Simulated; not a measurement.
**ThAs: 7 runs along one coordinate**

System: ThAs (F-43m, 2 atoms in the cell).
Method: DFT r2SCAN, scalar-relativistic, plane waves, PAW, no spin polarisation.

The 7 runs differ only in the geometry, by an even scaling of the cell at fixed fractional positions. The structure was built on a prototype by a generator; it need not be a known phase.

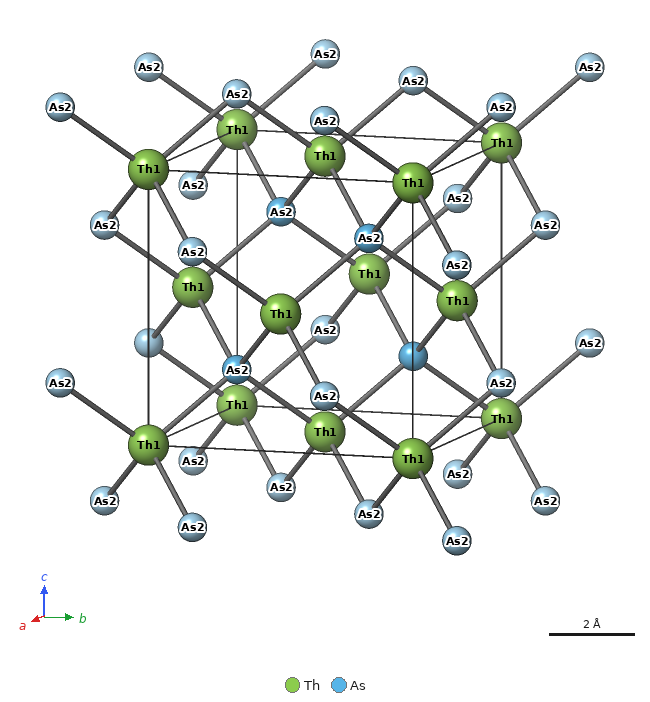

Figure 1. The structure of run 4 (ball-and-stick view of the cell 4 times as large as that of the calculation, set on its symmetry axes, seen slightly off an axis; neighbours outside the cell are drawn fainter; atoms are numbered from 1 in the order of the input).

**Input of run 4**
```yaml
crystal:
  lattice:
    - [0.0, 3.3161850448, 3.3161850448]
    - [3.3161850448, 0.0, 3.3161850448]
    - [3.3161850448, 3.3161850448, 0.0]
  atoms:
    - { symbol: Th, position: [0.0, 0.0, 0.0] }
    - { symbol: As, position: [0.25, 0.25, 0.25] }
basis:
  ecutwfc: 500
  ecutrho_ratio: 4
kpoints:
  mp_grid: { grid: [10, 10, 10] }
hamiltonian:
  xc: r2scan
scf:
  occupations: { method: gaussian, width: 0.05 }
output:
  forces: true
  stress: true
  eigenvalues: true
```

Run 5 differs from it as follows:
```diff
-    - [0.0, 3.3161850448, 3.3161850448]
-    - [3.3161850448, 0.0, 3.3161850448]
-    - [3.3161850448, 3.3161850448, 0.0]
+    - [0.0, 3.3336903646, 3.3336903646]
+    - [3.3336903646, 0.0, 3.3336903646]
+    - [3.3336903646, 3.3336903646, 0.0]
```

**Results, with one run withheld**

```tsv
run	volume per atom (Å³)	free energy per atom, from the lowest run given (meV)	pressure (GPa)
1	34.870	11.88	2.78
2	35.596	2.71	1.29
3	36.322	0.00	−0.07
4	36.468	0.18	−0.32
5	37.049	?	?
6	37.775	11.55	−2.40
7	38.865	32.99	−3.87
```

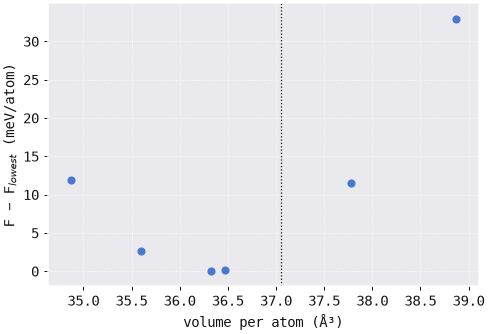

Figure 2. Free energy per atom of the runs given; the dotted line marks run 5.

Fit the runs given and predict run 5.

A cubic polynomial in V^(−2/3) (the Birch–Murnaghan form), fitted to the 6 runs given, misses them by under 0.01 meV per atom. With x = V^(−2/3) − 0.09070 Å⁻², it reads F = 0.57279 − 2142.9 x + 1.9781e+06 x² + 7.1307e+05 x³ (meV per atom). At run 5 it gives 3.14 meV per atom, and the run itself gives 3.13. The slope of the fit gives a pressure −dF/dV of −1.29 GPa there, and the run prints −1.29 GPa. The fit has its minimum at 36.284 Å³ per atom, where V d²F/dV² gives 64.7 GPa: the bulk modulus at this level, since symmetry fixes the shape and the positions.

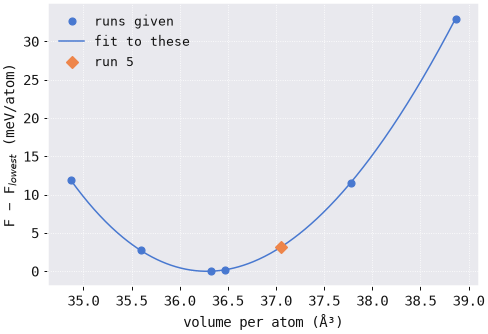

Figure 3. The fit and the withheld run.

**Output, shortened to warnings, some set-up lines, iterations and results (run 5)**
```
Basis set: ecut = 500 eV, 1893 PW (Γ), exchange–correlation on 144×144×144 points (64 copies of the dense FFT grid, shifted against one another)
Symmetry: 24 space group operations
k-points: 47 of 1000 (time reversal used)
Initial density: superposition of atomic densities (neutral atoms: chi_scale 0, normalization atom), corrected by the library's trained network
[...]
SCF iter   1: F=—  HF=-18110.721260 eV  |F-HF|=—  |Δ(HF+E_count)|=         —  Δρ=1.01e-2  dr2=1.79e-1  dr2_τ=1.25e-2  ethr=1.77e-3  ⟨swp⟩=4.0  Hψ=3641  notcnv=0
SCF iter   2: F=—  HF=-18110.716018 eV  |F-HF|=—  |Δ(HF+E_count)|=   5.24e-3  Δρ=4.39e-3  dr2=2.68e-2  dr2_τ=4.25e-3  ethr=6.63e-4  ⟨swp⟩=3.8  Hψ=2180  notcnv=0  defer=14
SCF iter   3: F=—  HF=-18110.708563 eV  |F-HF|=—  |Δ(HF+E_count)|=   7.45e-3  Δρ=1.51e-3  dr2=1.07e-3  dr2_τ=8.94e-5  ethr=9.92e-5  ⟨swp⟩=3.7  Hψ=1712  notcnv=0  defer=14
SCF iter   4: F=—  HF=-18110.709728 eV  |F-HF|=—  |Δ(HF+E_count)|=   1.17e-3  Δρ=1.96e-4  dr2=3.94e-5  dr2_τ=3.20e-6  ethr=3.97e-6  ⟨swp⟩=2.0  Hψ=1196  notcnv=0  defer=14
SCF iter   5: F=—  HF=-18110.709729 eV  |F-HF|=—  |Δ(HF+E_count)|=   6.63e-7  Δρ=3.79e-5  dr2=7.56e-7  dr2_τ=5.48e-8  ethr=1.46e-7  ⟨swp⟩=2.0  Hψ=1433  notcnv=0  defer=14
SCF iter   6: F=-18110.709730 eV  HF=-18110.709730 eV  |F-HF|=3.35e-8  |Δ(HF+E_count)|=   9.07e-7  Δρ=8.44e-6  dr2=5.14e-8  dr2_τ=2.00e-9  ethr=3.70e-10  ⟨swp⟩=9.1  Hψ=4964  …
SCF 1 converged in 6 iterations: F = -18110.709730 eV  dr2 = 5.14e-8
SCF converged after 6 iterations
Free energy (F): -18110.709730 eV
Harris-Foulkes:  -18110.709730 eV  (|F-HF|=3.35e-8)
Internal energy: -18110.707995 eV  (E = F + TS)
E sigma→0 (E₀):  -18110.708862 eV
Entropy (-TS):   -0.001735 eV (-0.868 meV/atom)
Fermi energy:    9.404354 eV
--- Per-component energies (eV) ---
  E_band       = -346.527367
  E_kinetic    = 325.307644
  E_local      = -2754.682254  (includes V_loc(G=0)·N_el)
  E_nonlocal   = -515.002086
  E_hartree    = 1341.613126
  E_xc         = -445.951636
  E_vxc        = -277.948451  (∫ρ·V_xc dr)
  E_paw        = -13922.012968  (= ΣΔE_a)
  E_vpaw       = 178.468425  (= ΣTr[D̂ρ^β])
  E_aug_tail   = -0.000006  (compensation charges beyond the density's cutoff)
  E_vtau       = 14.105163  (kinetic-family band-sum trace: ∫τ·v_τ [+ j·A + Jᵃ·Aᵃ] dr)
  E_ewald      = -2138.670207
  E_core_change = -1.309609  (= ΣΔE_core)
  E_smearing   = -0.001735  (= −TS)
  E_closure    = 0.000000  (closes the sum)
  Σ components = -18110.709730   (vs F -18110.709730, Δ=0.00e0)
--- Forces (eV/Å), atoms counted from 1 ---
  atom   1  Th     0.00000000     0.00000000    -0.00000000
  atom   2  As    -0.00000000     0.00000000     0.00000000
  max |Σ_I F_I| component: 1.11e-16 eV/Å
--- Stress (GPa, compression-positive) ---
       -1.293251       0.000000      -0.000000
        0.000000      -1.293251       0.000000
       -0.000000       0.000000      -1.293251
  P = ⅓ Tr σ = -1.2933 GPa (-12.933 kbar)
```

Notes: Spin–orbit coupling is left out, which matters for Th.

Run times: 7 timed runs behind this (r2SCAN single point; inputs of 2 atoms) took 18 to 27 s of wall time each (median 21 s), on 2 threads (processor not recorded). The program was a development build.
